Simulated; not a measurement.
# SnO (Pm-3m): settings compared

Aim: see how the results for SnO move with the level of theory and the settings. Levels: PBE, PBEsol. Tasks: phonons.

All numbers are computed with an electronic-structure code; they aren't measurements. Logs are shortened: lines on timing, memory, paths and dates and some standing lists are left out, and cuts for length are marked.

### 1 The structure

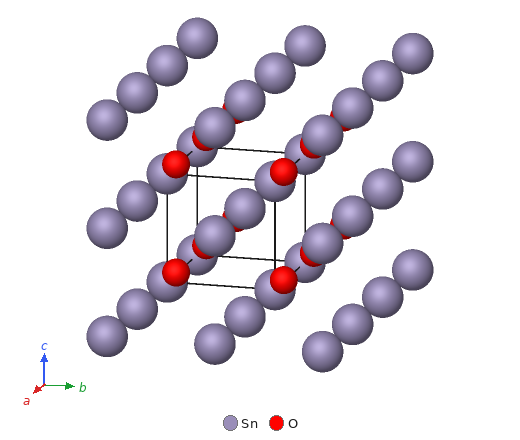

The structure, seen slightly off an axis (tin purple, oxygen red).

The cell was built by a generator and needn't be a form met in nature.

### 2 Phonons, PBE

input.yaml reads:

```yaml
crystal:
  lattice:
    - [3.13193, 0.0, 0.0]
    - [0.0, 3.13193, 0.0]
    - [0.0, 0.0, 3.13193]
  atoms:
    - { symbol: Sn, position: [0.0, 0.0, 0.0] }
    - { symbol: O, position: [0.5, 0.5, 0.5] }
kpoints:
  mp_grid: { grid: [9, 9, 9] }
scf:
  occupations: { method: fermi_dirac, width: 0.05 }
hamiltonian:
  xc: pbe
  pseudopotentials: { kind: all_electron, lapw: { basis_error: 0.002 } }
output: {}
phonons:
  method: fd
  supercell: [1, 1, 1]
```

Potentials or basis: all-electron LAPW, scalar-relativistic.

Run with:

```console
dft run input.yaml --threads 1 --pin off --max-ram 3072MiB --backend cpu --events-out ev --progress --plain --runs-dir out
```

What it wrote:

```text
Warning: RAYON_NUM_THREADS=1 ignored (pool sized by the plan → 1); use --threads N
LAPW: plane waves up to 7.556 Å⁻¹, error target 2.0e-3 eV per atom; small_component_spin mean_spin; O in spheres of 1.182 Å, 6 of its electrons in bands, Dirac shells []; Sn in spheres of 1.449 Å, 22 of its electrons in bands, Dirac shells [] (how accurate: hamiltonian.pseudopotentials.lapw.basis_error, Limitations)
Engine: dft, x86_64-unknown-linux-gnu
Pseudopotentials: kind: all_electron
Pseudopotential: Sn, LAPW, valence charge 22, lapw/all_electron/scalar/gaussian/Sn, Koelling and Harmon's equation, gaussian nucleus
Pseudopotential: O, LAPW, valence charge 6, lapw/all_electron/scalar/gaussian/O, Koelling and Harmon's equation, gaussian nucleus
Functional definition: PBE
  parameter kappa = 0.804
  parameter beta = 0.06672455060314922
  exchange = pbe_x(kappa = kappa, mu = beta*pi^2/3)
  correlation = pbe_c(beta = beta)
Crystal: 2 atoms, lattice volume = 30.721 Å³
Basis set: ecut = 217.5106054852108 eV, 251 PW (Γ), exchange–correlation at level 2
Bands: 18, of which v1, the nominal top of the filled ones, is band 14 counted from 1 (13 counted from 0)
Symmetry: 48 space group operations
k-points: 35 of 729
Non-local potential: Sn, projectors of the file, none
Non-local potential: O, projectors of the file, none
Initial density: superposition of atomic densities (chi_scale 0.1, normalization cell, long waves kept (reshape's long-wave potential 0.00 eV rms))
Initial wavefunctions: plane waves of lowest kinetic energy (no species holds an atomic orbital)
Functional: x = pbe(κ = 0.804, μ = 0.2195149727645171), c = pbe(β = 0.06672455060314922)
iter 1 solved again at ethr=1.22e-2 eV; its pass at ethr=1.00e-1 eV (dr2=3.41e0 eV) is discarded
SCF iter   1: F=—  HF=-170138.297533 eV  |F-HF|=—  |Δ(HF+E_count)|=         —  Δρ=8.06e-2  dr2=3.41e0  ethr=1.22e-2  ⟨swp⟩=2.0  Hψ=4099  notcnv=0
preconditioner: auto → none  [insulator: Δε(μ)=1.075 eV  Ē_g=19.924 eV  σ=0.050 eV  W_gap=1.00  n_scr=6 (ndim 8)  ℏωp=30.0 eV  f_vac=0.000  D(μ)=0.00/eV (n_scr^D=0)  ε∞_Penn≈3.3]
SCF iter   2: F=—  HF=-170138.773153 eV  |F-HF|=—  |Δ(HF+E_count)|=   4.76e-1  Δρ=8.39e-2  dr2=3.57e0  ethr=1.22e-2  ⟨swp⟩=3.0  Hψ=2107  notcnv=0
iter 3 solved again at ethr=3.79e-5 eV; its pass at ethr=1.22e-2 eV (dr2=1.06e-2 eV) is discarded
SCF iter   3: F=—  HF=-170136.388603 eV  |F-HF|=—  |Δ(HF+E_count)|=    2.38e0  Δρ=5.38e-3  dr2=1.07e-2  ethr=3.79e-5  ⟨swp⟩=2.7  Hψ=3240  notcnv=0
SCF iter   4: F=—  HF=-170136.342406 eV  |F-HF|=—  |Δ(HF+E_count)|=   4.62e-2  Δρ=5.84e-3  dr2=2.01e-2  ethr=3.79e-5  ⟨swp⟩=2.9  Hψ=2043  notcnv=0
SCF iter   5: F=—  HF=-170136.335035 eV  |F-HF|=—  |Δ(HF+E_count)|=   7.37e-3  Δρ=2.84e-3  dr2=4.71e-3  ethr=3.79e-5  ⟨swp⟩=2.0  Hψ=1817  notcnv=0
SCF iter   6: F=—  HF=-170136.333097 eV  |F-HF|=—  |Δ(HF+E_count)|=   1.94e-3  Δρ=2.34e-4  dr2=1.20e-5  ethr=1.68e-5  ⟨swp⟩=2.0  Hψ=1815  notcnv=0
SCF iter   7: F=—  HF=-170136.333107 eV  |F-HF|=—  |Δ(HF+E_count)|=   9.73e-6  Δρ=7.21e-5  dr2=2.97e-6  ethr=4.28e-8  ⟨swp⟩=2.9  Hψ=1926  notcnv=0
SCF iter   8: F=—  HF=-170136.333106 eV  |F-HF|=—  |Δ(HF+E_count)|=   7.93e-7  Δρ=1.29e-5  dr2=9.73e-8  ethr=1.06e-8  ⟨swp⟩=2.0  Hψ=1815  notcnv=0
SCF iter   9: F=-170136.333106 eV  HF=-170136.333106 eV  |F-HF|=2.04e-10  |Δ(HF+E_count)|=   2.02e-8  Δρ=6.85e-7  dr2=2.62e-10  ethr=3.48e-10  ⟨swp⟩=2.0  Hψ=1816  notcnv=0
SCF 1 converged in 9 iterations: F = -170136.333106 eV  dr2 = 2.62e-10
Symmetry: 8 space group operations
k-points: 75 of 729 (time reversal used)
Initial density: handed on by an earlier stage of this run
Initial wavefunctions: plane waves of lowest kinetic energy (no species holds an atomic orbital; no wavefunctions were taken with the density)
iter 1 solved again at ethr=1.31e-7 eV; its pass at ethr=1.00e-1 eV (dr2=3.67e-5 eV) is discarded
SCF iter   1: F=—  HF=-170136.333303 eV  |F-HF|=—  |Δ(HF+E_count)|=         —  Δρ=3.15e-4  dr2=3.49e-5  ethr=1.31e-7  ⟨swp⟩=5.4  Hψ=11830  notcnv=0
preconditioner: auto → none  [insulator: Δε(μ)=0.475 eV  Ē_g=19.904 eV  σ=0.050 eV  W_gap=0.98  n_scr=6 (ndim 8)  ℏωp=30.0 eV  f_vac=0.000  D(μ)=0.02/eV (n_scr^D=0)  ε∞_Penn≈3.3]
iter 2 solved again at ethr=6.01e-9 eV; its pass at ethr=1.24e-7 eV (dr2=1.68e-6 eV) is discarded
SCF iter   2: F=—  HF=-170136.333289 eV  |F-HF|=—  |Δ(HF+E_count)|=   1.47e-5  Δρ=8.92e-5  dr2=1.69e-6  ethr=6.01e-9  ⟨swp⟩=2.0  Hψ=6586  notcnv=0
SCF iter   3: F=—  HF=-170136.333290 eV  |F-HF|=—  |Δ(HF+E_count)|=   1.22e-6  Δρ=4.37e-5  dr2=3.94e-7  ethr=6.01e-9  ⟨swp⟩=2.0  Hψ=3884  notcnv=0
SCF iter   4: F=—  HF=-170136.333290 eV  |F-HF|=—  |Δ(HF+E_count)|=   4.34e-7  Δρ=4.30e-6  dr2=6.86e-9  ethr=1.41e-9  ⟨swp⟩=2.1  Hψ=3889  notcnv=0
SCF iter   5: F=—  HF=-170136.333290 eV  |F-HF|=—  |Δ(HF+E_count)|=   4.48e-9  Δρ=4.08e-6  dr2=7.86e-9  ethr=2.45e-11  ⟨swp⟩=3.0  Hψ=4121  notcnv=0
SCF iter   6: F=-170136.333290 eV  HF=-170136.333290 eV  |F-HF|=5.82e-11  |Δ(HF+E_count)|=   6.23e-9  Δρ=2.59e-7  dr2=1.05e-11  ethr=2.45e-11  ⟨swp⟩=2.0  Hψ=3887  notcnv=0
SCF 2 converged in 6 iterations: F = -170136.333290 eV  dr2 = 1.05e-11
iter 1 solved again at ethr=1.24e-7 eV; its pass at ethr=1.00e-1 eV (dr2=3.48e-5 eV) is discarded
SCF iter   1: F=—  HF=-170136.333291 eV  |F-HF|=—  |Δ(HF+E_count)|=         —  Δρ=3.65e-4  dr2=3.30e-5  ethr=1.24e-7  ⟨swp⟩=5.4  Hψ=11838  notcnv=0
SCF iter   2: F=—  HF=-170136.333288 eV  |F-HF|=—  |Δ(HF+E_count)|=   3.10e-6  Δρ=1.57e-4  dr2=6.10e-6  ethr=1.18e-7  ⟨swp⟩=2.0  Hψ=3884  notcnv=0
iter 3 solved again at ethr=1.33e-9 eV; its pass at ethr=2.18e-8 eV (dr2=3.72e-7 eV) is discarded
SCF iter   3: F=—  HF=-170136.333290 eV  |F-HF|=—  |Δ(HF+E_count)|=   2.67e-6  Δρ=4.19e-5  dr2=3.71e-7  ethr=1.33e-9  ⟨swp⟩=2.0  Hψ=6586  notcnv=0
SCF iter   4: F=—  HF=-170136.333290 eV  |F-HF|=—  |Δ(HF+E_count)|=   9.58e-8  Δρ=5.74e-6  dr2=6.42e-9  ethr=1.32e-9  ⟨swp⟩=2.1  Hψ=3888  notcnv=0
SCF iter   5: F=—  HF=-170136.333290 eV  |F-HF|=—  |Δ(HF+E_count)|=   1.80e-8  Δρ=5.13e-6  dr2=1.28e-8  ethr=2.29e-11  ⟨swp⟩=3.0  Hψ=4216  notcnv=0
SCF iter   6: F=-170136.333290 eV  HF=-170136.333290 eV  |F-HF|=2.91e-10  |Δ(HF+E_count)|=   9.81e-9  Δρ=8.15e-7  dr2=1.35e-10  ethr=2.29e-11  ⟨swp⟩=2.9  Hψ=3981  notcnv=0
SCF 3 converged in 6 iterations: F = -170136.333290 eV  dr2 = 1.35e-10
SCF converged after 9 iterations
Free energy (F): -170136.333106 eV
Harris-Foulkes:  -170136.333106 eV  (|F-HF|=2.04e-10)
Internal energy: -170136.332825 eV  (E = F + TS)
E sigma→0 (E₀):  -170136.332966 eV
Entropy (-TS):   -0.000280 eV (-0.140 meV/atom)
Fermi energy:    13.926835 eV
--- Per-component energies (eV) ---
  E_band       = -660.821766
  E_kinetic    = 178827.078725
  E_xc         = -4728.980577
  E_electrostatic = -344234.430973  (all electrons and nuclei)
  E_smearing   = -0.000280  (= −TS)
  E_closure    = 0.000000  (closes the sum)
  E_atoms      = -170126.513849  (free atoms, spherical and without spin; not in F)
  Σ components = -170136.333106   (vs F -170136.333106, Δ=0.00e0)
  Basis errors (estimates in eV, not in F): energy 6.0e-4 per atom: plane waves 5.7e-4 (3.1e-4 summed), levels above the bands 6.5e-72, relativity 4.3e-8, radial functions 2.4e-5, core shells 1.1e-7; eigenvalues (radial functions only) 1.3e-4; not estimated: angular momenta, meshes, grids; target (lapw.basis_error) 2.0e-3; muffin-tin radii O 1.182 Å, Sn 1.449 Å
--- Forces (eV/Å), atoms counted from 1 ---
  atom   1  Sn     0.00000000    -0.00000000     0.00000000
  atom   2  O      0.00000000    -0.00000000     0.00000000
  max |Σ_I F_I| component: 5.26e-31 eV/Å
--- Band table (eV; the first three rows and the last of 35) ---
  k-point 0: bands = ["-115.6184", "-71.4051", "-71.4051", "-71.4051", "-7.8727", "-7.8727", "-7.5255", "-7.5255", "-7.5255", "-4.0168", "6.3970", "11.4404", "11.4404", "11.4404", "21.8070", "21.8070", "21.8070", "21.8967"]
  k-point 1: bands = ["-115.6184", "-71.4057", "-71.4050", "-71.4050", "-7.8709", "-7.8433", "-7.5357", "-7.5357", "-7.5246", "-3.9467", "6.2590", "11.4708", "11.5188", "11.5188", "19.7511", "21.7361", "21.7361", "22.0439"]
  k-point 2: bands = ["-115.6183", "-71.4071", "-71.4050", "-71.4050", "-7.8665", "-7.7689", "-7.5614", "-7.5614", "-7.5225", "-3.7601", "5.8909", "11.6350", "11.7252", "11.7252", "17.7269", "21.5254", "21.5254", "22.4877"]
  k-point 34: bands = ["-115.6178", "-71.4093", "-71.4093", "-71.4093", "-7.7126", "-7.7065", "-7.7065", "-7.4647", "-7.4647", "-2.6995", "10.1292", "10.5782", "10.5782", "11.9055", "14.1526", "14.1526", "15.2538", "25.9245"]
--- Phonons: 2 displaced members + reference (amplitude 0.01 Å, Σ member SCF iterations 12) ---
  symmetry images taken by strict's conditions (phonons.symmetry_images: auto; settled by no image being taken that strict refuses)
  ASR residual: 9.276e-4 → 0.000e0 eV/Å²; symmetrization residual: 5.789e-5 eV/Å²
  largest component of a force at the reference: 4.9e-31 eV/Å
  ASR residual per site (eV/Å²): 2.06e-4 9.28e-4
  Γ frequencies (cm⁻¹): -266.82 -266.82 -266.82 0.00 0.00 0.00
  density of states and harmonic sums: on the 20×20×20 q-mesh, interpolated from the force constants of a 1×1×1 supercell (no non-analytic term)
  largest difference from the sums on the solved wave vectors: F 0.00e0 eV, S 0.00e0 and C_V 0.00e0 eV/K
  zero-point energy: -0.000000 eV/cell   skipped modes (ω ≤ 0): 1716, of them read as no rigid motion or as one in doubt: 1713 (6.000e0 modes/cell left out, lowest -266.82 cm⁻¹)   left out of the sums: 1.00e0 of the cell's modes: C_V's classical limit lies that fraction below 3 k_B per atom; for a crystal, a wire or a layer, F and S can be off by more, and a phonons.interpolated_qmesh denser along its periods is the remedy for the sampling
```

Run time: 47 s. Hardware: 1 thread of Intel Xeon at 2.50GHz (Skylake/Cascade Lake), shared host; peak memory 0.34 GiB.

What came out:

```yaml
Free_energy: -170136.3331 eV
Band_gap_on_the_k_mesh: 0.48 eV, indirect (least direct gap 0.92 eV)
Highest_phonon_frequency_at_Γ_LO-TO_splitting_left_out: 0 cm⁻¹
Most_unstable_mode: 267i cm⁻¹
```

Phonon frequencies in cm⁻¹ (negative: imaginary):
```tsv
q point	frequencies
(0.000, 0.000, 0.000)	-267 -267 -267 0 0 0
```

Caveat: some modes are imaginary; spin-orbit coupling is left out, which moves the levels of the heavy elements; an odd mesh through Γ misses points on the zone boundary, where band edges often lie.

(Part 1 of 2 ends here.)
